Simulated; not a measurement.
## Run report: K, single-point calculation

- system: K (slab, 2 atoms in the cell)
- method: DFT, PBE, all-electron LAPW, scalar-relativistic, no spin polarisation

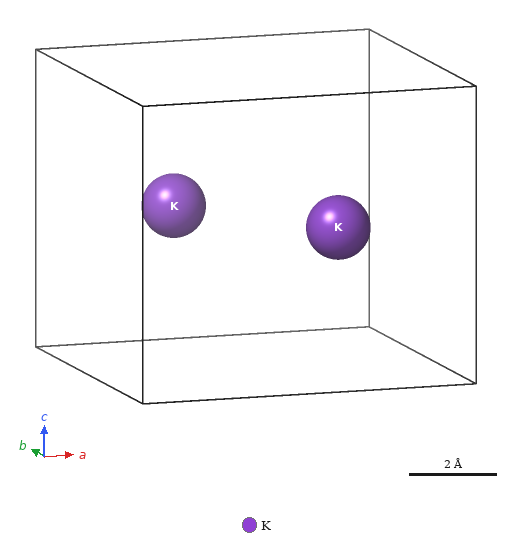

*The input geometry (ball-and-stick view of the cell of the calculation, with the vacuum cut short, seen slightly off an axis). An atom can appear more than once, as a periodic image.*

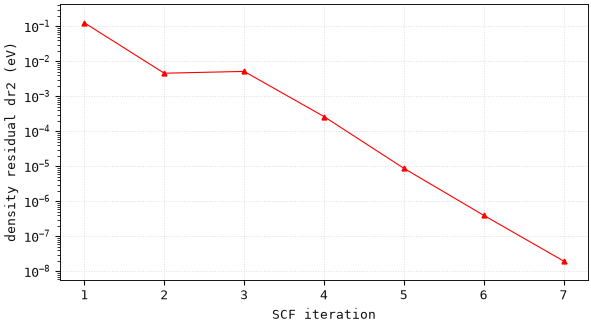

*Convergence of the self-consistent field: density residual dr2 against the SCF iteration.*

The residual falls almost steadily, with no more than small rises.

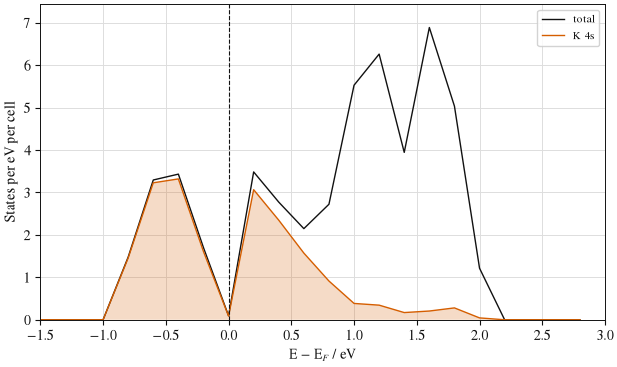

*Density of states (projected on atomic shells), with energies from the Fermi level.*

The fall to zero at the top of the window marks the end of the computed bands.

The input and output of the run follow.

## Input file
```yaml
crystal:
  lattice:
    - [8.137508418, 0.0, 0.0]
    - [0.0, 7.766317496, 0.0]
    - [0.0, 0.0, 20.0]
  atoms:
    - { symbol: K, position: [0.333333333, 0.75, 0.5] }
    - { symbol: K, position: [0.666666667, 0.25, 0.5] }
kpoints:
  mp_grid: { grid: [4, 5, 1] }
scf:
  occupations: { method: fermi_dirac, width: 0.05 }
hamiltonian:
  xc: pbe
  pseudopotentials: { kind: all_electron, lapw: { basis_error: 0.001 } }
output:
  forces: true
  stress: true
  eigenvalues: true
  populations: true
  dos: { projected: true, de: 0.2, e_range: [-14, 8] }
efield:
  axis: 3
  amplitude: 0
  dipole_correction: true
```

Launched with:
```bash
dft run input.yaml --threads 1 --pin off --max-ram 3584MiB --backend cpu --events-out ev --progress --plain --runs-dir out
```

## Output
```
K: projections on atomic orbitals take those of the free atom 1s2 2s2 2p6 3s2 3p6 4s1, of charge +0.00 (hamiltonian.pseudopotentials.projection_atoms)
LAPW: plane waves up to 3.619 Å⁻¹, error target 1.0e-3 eV per atom; small_component_spin mean_spin; K in spheres of 2.368 Å, 9 of its electrons in bands, Dirac shells [] (how accurate: hamiltonian.pseudopotentials.lapw.basis_error, Limitations)
Engine: dft, x86_64-unknown-linux-gnu
Pseudopotentials: kind: all_electron
Pseudopotential: K, LAPW, valence charge 9, lapw/all_electron/scalar/gaussian/K, Koelling and Harmon's equation, gaussian nucleus
Functional definition: PBE
  parameter kappa = 0.804
  parameter beta = 0.06672455060314922
  exchange = pbe_x(kappa = kappa, mu = beta*pi^2/3)
  correlation = pbe_c(beta = beta)
Crystal: 2 atoms, lattice volume = 1263.969 Å³
Basis set: ecut = 49.88928696608741 eV, 1047 PW (Γ), exchange–correlation at level 2
Bands: 13, of which v1, the nominal top of the filled ones, is band 9 counted from 1 (8 counted from 0)
Symmetry: 4 space group operations
k-points: 9 of 20
Non-local potential: K, projectors of the file, none
Initial density: superposition of atomic densities (neutral atoms: chi_scale 0, normalization atom)
Initial wavefunctions: plane waves of lowest kinetic energy (no species holds an atomic orbital)
Functional: x = pbe(κ = 0.804, μ = 0.2195149727645171), c = pbe(β = 0.06672455060314922)
iter 1 solved again at ethr=6.48e-4 eV; its pass at ethr=1.00e-1 eV (dr2=1.17e-1 eV) is discarded
SCF iter   1: F=—  HF=-32768.303395 eV  |F-HF|=—  |Δ(HF+E_count)|=         —  Δρ=1.10e-3  dr2=1.27e-1  ethr=6.48e-4  p=0.000 e·Å  D=2.49e-17 V/Å  ΔV_dip=-0.00 eV  dr2_dipole=2.93e-11  V_vac-E_F(+/−)=2.61/2.61 eV  ⟨swp⟩=8.3  Hψ=1083  notcnv=0
efield: sawtooth ramp at fractional position 0.9500 (placed from the atoms, in the widest stretch of the axis that holds none; the zero of the levels goes with the place), width 0.1000; the density the first Hamiltonian is built on has a dipole p = 0.000 e·Å; the dipole correction subtracts the counter field D = 2.46e-15 V/Å, which shifts the + side's vacuum level by -0.00 eV against the − side's; the planar-averaged density in the ramp window peaks in size at 3.7e-7 e/Å³
preconditioner: auto → LDOS  [insulator: Δε(μ)=0.224 eV  Ē_g=1.675 eV  σ=0.050 eV  W_gap=0.81  n_scr=56 (ndim 8)  ℏωp=1.5 eV  f_vac=0.666  D(μ)=0.88/eV (n_scr^D=2)  ε∞_Penn≈1.8  β→1.0]
iter 2 solved again at ethr=2.54e-5 eV; its pass at ethr=6.48e-4 eV (dr2=4.58e-3 eV) is discarded
SCF iter   2: F=—  HF=-32768.292703 eV  |F-HF|=—  |Δ(HF+E_count)|=   1.07e-2  Δρ=3.93e-4  dr2=4.60e-3  ethr=2.54e-5  p=0.000 e·Å  D=3.80e-6 V/Å  ΔV_dip=-0.00 eV  dr2_dipole=2.70e-10  V_vac-E_F(+/−)=2.45/2.45 eV  ⟨swp⟩=2.2  Hψ=713  notcnv=0
SCF iter   3: F=—  HF=-32768.304109 eV  |F-HF|=—  |Δ(HF+E_count)|=   1.14e-2  Δρ=2.16e-4  dr2=5.18e-3  ethr=2.54e-5  p=0.000 e·Å  D=4.65e-6 V/Å  ΔV_dip=-0.00 eV  dr2_dipole=3.30e-10  V_vac-E_F(+/−)=2.42/2.42 eV  ⟨swp⟩=3.9  Hψ=453  notcnv=0
SCF iter   4: F=—  HF=-32768.301684 eV  |F-HF|=—  |Δ(HF+E_count)|=         —  Δρ=5.75e-5  dr2=2.65e-4  ethr=2.54e-5  p=0.000 e·Å  D=1.77e-6 V/Å  ΔV_dip=-0.00 eV  dr2_dipole=1.65e-11  V_vac-E_F(+/−)=2.39/2.39 eV  ⟨swp⟩=3.0  Hψ=405  notcnv=0
the basis was enlarged: its passes take 383.6 KiB over the memory plan, 1 of 1 planned eigensolver slots
SCF iter   5: F=—  HF=-32768.301982 eV  |F-HF|=—  |Δ(HF+E_count)|=   2.98e-4  Δρ=1.04e-5  dr2=8.79e-6  ethr=1.47e-6  p=0.000 e·Å  D=5.60e-7 V/Å  ΔV_dip=-0.00 eV  dr2_dipole=9.02e-14  V_vac-E_F(+/−)=2.38/2.38 eV  ⟨swp⟩=3.9  Hψ=431  notcnv=0
SCF iter   6: F=—  HF=-32768.301990 eV  |F-HF|=—  |Δ(HF+E_count)|=   7.84e-6  Δρ=3.24e-6  dr2=3.97e-7  ethr=4.88e-8  p=0.000 e·Å  D=1.48e-7 V/Å  ΔV_dip=-0.00 eV  dr2_dipole=4.95e-14  V_vac-E_F(+/−)=2.37/2.37 eV  ⟨swp⟩=3.9  Hψ=419  notcnv=0
SCF iter   7: F=-32768.301992 eV  HF=-32768.301992 eV  |F-HF|=1.13e-7  |Δ(HF+E_count)|=   1.69e-6  Δρ=7.31e-7  dr2=1.96e-8  ethr=2.21e-9  p=0.000 e·Å  D=2.94e-8 V/Å  ΔV_dip=-0.00 eV  dr2_dipole=5.49e-14  V_vac-E_F(+/−)=2.37/2.37 eV  ⟨swp⟩=4.3  Hψ=423  notcnv=0
SCF 1 converged in 7 iterations: F = -32768.301992 eV  dr2 = 1.96e-8
SCF converged after 7 iterations
Free energy (F): -32768.301992 eV
Harris-Foulkes:  -32768.301992 eV  (|F-HF|=1.13e-7)
Internal energy: -32768.290493 eV  (E = F + TS)
E sigma→0 (E₀):  -32768.296242 eV
Entropy (-TS):   -0.011499 eV (-5.749 meV/atom)
Fermi energy:    -1.782048 eV
Dipole field:    D = 0.000000 V/Å  (p = 0.000000 e·Å, saw-weighted, corrected)
Work function:   Φ+ = 2.3713 eV   Φ− = 2.3714 eV
Levels:          The Fermi level and band energies are counted from a zero that moves with the ramp; work functions are not
--- Per-component energies (eV) ---
  E_band       = -359.656973
  E_kinetic    = 32992.862557
  E_xc         = -1816.493510
  E_efield     = 0.000000  (sawtooth field / dipole correction)
  E_electrostatic = -63944.659539  (all electrons and nuclei)
  E_smearing   = -0.011499  (= −TS)
  E_closure    = 0.000000  (closes the sum)
  E_atoms      = -32767.183639  (free atoms, spherical and without spin; not in F)
  Σ components = -32768.301992   (vs F -32768.301992, Δ=0.00e0)
  Basis errors (estimates in eV, not in F): energy 4.7e-4 per atom: plane waves 4.5e-4 (2.8e-4 summed), levels above the bands 1.4e-17, relativity 1.1e-8, radial functions 2.6e-5, core shells 1.5e-10; eigenvalues (radial functions only) 5.3e-7; not estimated: angular momenta, meshes, grids; target (lapw.basis_error) 1.0e-3; muffin-tin radii K 2.368 Å
--- Forces (eV/Å), atoms counted from 1 ---
  atom   1  K      0.06061422     0.00000000     0.00000006
  atom   2  K     -0.06061422    -0.00000000     0.00000006
  max |Σ_I F_I| component: 1.20e-7 eV/Å
--- Stress (GPa, compression-positive) ---
       -0.086473      -0.000000       0.000000
       -0.000000      -0.121538      -0.000000
        0.000000      -0.000000       0.000175
  P = ⅓ Tr σ = -0.0693 GPa (-0.693 kbar)
--- Band table (eV; the first three rows and the last of 9) ---
  k-point 0: bands = ["-34.5942", "-34.5932", "-18.0834", "-18.0806", "-18.0657", "-18.0575", "-18.0563", "-18.0370", "-2.6297", "-0.8568", "-0.3042", "-0.1736", "-0.1596"]
  k-point 1: bands = ["-34.5941", "-34.5933", "-18.0831", "-18.0809", "-18.0656", "-18.0612", "-18.0515", "-18.0381", "-2.5203", "-0.9666", "-0.7699", "-0.1943", "-0.1011"]
  k-point 2: bands = ["-34.5939", "-34.5936", "-18.0824", "-18.0816", "-18.0652", "-18.0639", "-18.0460", "-18.0413", "-2.1964", "-1.6705", "-0.5117", "-0.0925", "0.1042"]
  k-point 8: bands = ["-34.5939", "-34.5936", "-18.0824", "-18.0816", "-18.0653", "-18.0641", "-18.0459", "-18.0412", "-1.8634", "-1.4523", "-1.1125", "-0.7451", "-0.2029"]
--- Löwdin populations: 2 sites ---
  site symbol       q [e]
     0      K     18.9707
     1      K     18.9707
  spilling = 0.001540 (of n_electrons = 38.000000)
```

## File dos.tsv
```
# E-E_F[eV]	g_bin_mean(E)[states/eV]	N(E)
# format = dft-dos/2
# fermi_ev = -1.782048
# fermi_mp_grid = 4 5 1
# fermi_mp_shift = 0 0 0
# g_bin_mean(E): the states in a bin one row spacing wide, centred on E, divided by that spacing. States that the method places at a single energy (under output.dos.method: tetrahedron, those of a tetrahedron whose four corners have one energy) are counted whole in the row whose bin holds that energy (on the edge of two bins, in the lower row). The sum of g_bin_mean over a run of rows, times the row spacing, is the number of states from half a spacing under the first of them to half a spacing over the last (a plain sum, not the trapezoid rule).
-14.000000	0.000000e0	1.600000e1
-13.800000	0.000000e0	1.600000e1
-13.600000	0.000000e0	1.600000e1
-13.400000	0.000000e0	1.600000e1
-13.200000	0.000000e0	1.600000e1
-13.000000	0.000000e0	1.600000e1
-12.800000	0.000000e0	1.600000e1
-12.600000	0.000000e0	1.600000e1
-12.400000	0.000000e0	1.600000e1
-12.200000	0.000000e0	1.600000e1
-12.000000	0.000000e0	1.600000e1
-11.800000	0.000000e0	1.600000e1
-11.600000	0.000000e0	1.600000e1
-11.400000	0.000000e0	1.600000e1
-11.200000	0.000000e0	1.600000e1
-11.000000	0.000000e0	1.600000e1
-10.800000	0.000000e0	1.600000e1
-10.600000	0.000000e0	1.600000e1
-10.400000	0.000000e0	1.600000e1
-10.200000	0.000000e0	1.600000e1
-10.000000	0.000000e0	1.600000e1
-9.800000	0.000000e0	1.600000e1
-9.600000	0.000000e0	1.600000e1
-9.400000	0.000000e0	1.600000e1
-9.200000	0.000000e0	1.600000e1
-9.000000	0.000000e0	1.600000e1
-8.800000	0.000000e0	1.600000e1
-8.600000	0.000000e0	1.600000e1
-8.400000	0.000000e0	1.600000e1
-8.200000	0.000000e0	1.600000e1
-8.000000	0.000000e0	1.600000e1
-7.800000	0.000000e0	1.600000e1
-7.600000	0.000000e0	1.600000e1
-7.400000	0.000000e0	1.600000e1
-7.200000	0.000000e0	1.600000e1
-7.000000	0.000000e0	1.600000e1
-6.800000	0.000000e0	1.600000e1
-6.600000	0.000000e0	1.600000e1
-6.400000	0.000000e0	1.600000e1
-6.200000	0.000000e0	1.600000e1
-6.000000	0.000000e0	1.600000e1
-5.800000	0.000000e0	1.600000e1
-5.600000	0.000000e0	1.600000e1
-5.400000	0.000000e0	1.600000e1
-5.200000	0.000000e0	1.600000e1
-5.000000	0.000000e0	1.600000e1
-4.800000	0.000000e0	1.600000e1
-4.600000	0.000000e0	1.600000e1
-4.400000	0.000000e0	1.600000e1
-4.200000	0.000000e0	1.600000e1
-4.000000	0.000000e0	1.600000e1
-3.800000	0.000000e0	1.600000e1
-3.600000	0.000000e0	1.600000e1
-3.400000	0.000000e0	1.600000e1
-3.200000	0.000000e0	1.600000e1
-3.000000	0.000000e0	1.600000e1
-2.800000	0.000000e0	1.600000e1
-2.600000	0.000000e0	1.600000e1
-2.400000	0.000000e0	1.600000e1
-2.200000	0.000000e0	1.600000e1
-2.000000	0.000000e0	1.600000e1
-1.800000	0.000000e0	1.600000e1
-1.600000	0.000000e0	1.600000e1
-1.400000	0.000000e0	1.600000e1
-1.200000	0.000000e0	1.600000e1
-1.000000	0.000000e0	1.600000e1
-0.800000	1.478155e0	1.603238e1
-0.600000	3.294274e0	1.661208e1
-0.400000	3.432487e0	1.729193e1
-0.200000	1.700912e0	1.784435e1
0.000000	9.417271e-2	1.800000e1
0.200000	3.484006e0	1.821233e1
0.400000	2.772836e0	1.901977e1
0.600000	2.147998e0	1.944833e1
0.800000	2.722563e0	1.998048e1
1.000000	5.528164e0	2.041361e1
1.200000	6.261340e0	2.206985e1
1.400000	3.944977e0	2.298729e1
1.600000	6.887707e0	2.410617e1
1.800000	5.035288e0	2.527657e1
2.000000	1.215120e0	2.597888e1
2.200000	0.000000e0	2.600000e1
2.400000	0.000000e0	2.600000e1
2.600000	0.000000e0	2.600000e1
2.800000	0.000000e0	2.600000e1
3.000000	0.000000e0	2.600000e1
3.200000	0.000000e0	2.600000e1
3.400000	0.000000e0	2.600000e1
3.600000	0.000000e0	2.600000e1
3.800000	0.000000e0	2.600000e1
4.000000	0.000000e0	2.600000e1
4.200000	0.000000e0	2.600000e1
4.400000	0.000000e0	2.600000e1
4.600000	0.000000e0	2.600000e1
4.800000	0.000000e0	2.600000e1
5.000000	0.000000e0	2.600000e1
5.200000	0.000000e0	2.600000e1
5.400000	0.000000e0	2.600000e1
5.600000	0.000000e0	2.600000e1
5.800000	0.000000e0	2.600000e1
6.000000	0.000000e0	2.600000e1
6.200000	0.000000e0	2.600000e1
6.400000	0.000000e0	2.600000e1
6.600000	0.000000e0	2.600000e1
6.800000	0.000000e0	2.600000e1
7.000000	0.000000e0	2.600000e1
7.200000	0.000000e0	2.600000e1
7.400000	0.000000e0	2.600000e1
7.600000	0.000000e0	2.600000e1
7.800000	0.000000e0	2.600000e1
8.000000	0.000000e0	2.600000e1
```

## Key numbers

```json
{"quantity": "outcome", "value": "converged"}
{"quantity": "electrons in bands (core shells apart)", "value": "18"}
{"quantity": "free energy", "value": "−32768.3020 eV"}
{"quantity": "Fermi energy", "value": "−1.782 eV"}
{"quantity": "largest force (length of the vector)", "value": "0.061 eV/Å"}
{"quantity": "hardware", "value": "1 thread of Intel Xeon (Sapphire Rapids), 192 GiB of memory available, shared host"}
{"quantity": "wall time", "value": "6.3 s"}
{"quantity": "peak memory", "value": "0.32 GiB"}
```
